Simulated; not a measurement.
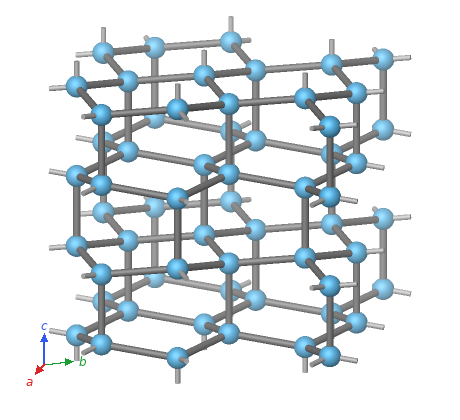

The net above was derived from one of the structures below (computed or model cells, partly hypothetical) by pruning terminal atoms and folding two-connected atoms into edges (only the bonds listed count; of a layer or chain structure one layer or chain is shown).

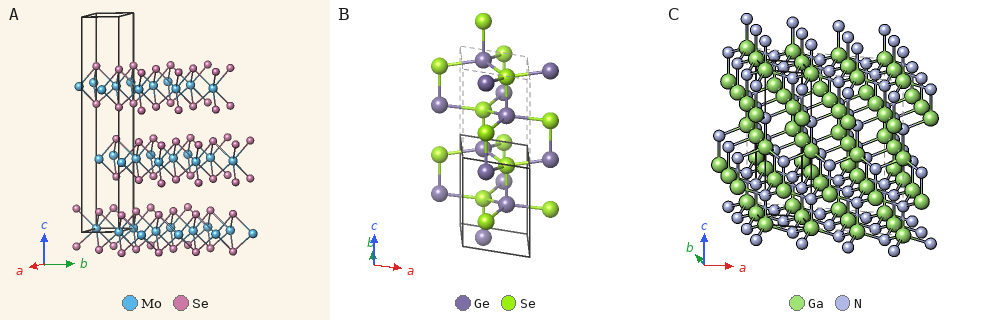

A: MoSe₂ (bonds: Mo–Se below 2.8 Å)
B: GeSe (bonds: Ge–Se below 3 Å)
C: GaN (bonds: Ga–N below 2.2 Å)
All are geometries used in or obtained from electronic-structure calculations.

### Which structure gives this net?

B, GeSe: a uninodal 4-connected, three-periodic net; Ge and Se are 4-connected nodes. It is the lon net, known from lonsdaleite, wurtzite and tridymite. The others give a binodal (3,6)-connected, two-periodic (layers) net (A) and a binodal (4,4)-connected, three-periodic net (C).

Run times: 3 timed runs behind this (inputs of 3 to 8 atoms) took 2.3 to 33 s of wall time each, on 2 to 8 threads of Intel Xeon Platinum 8375C (Ice Lake) or Intel Xeon Platinum 8488C (Sapphire Rapids). The hosts were shared with other jobs. The program was a development build.
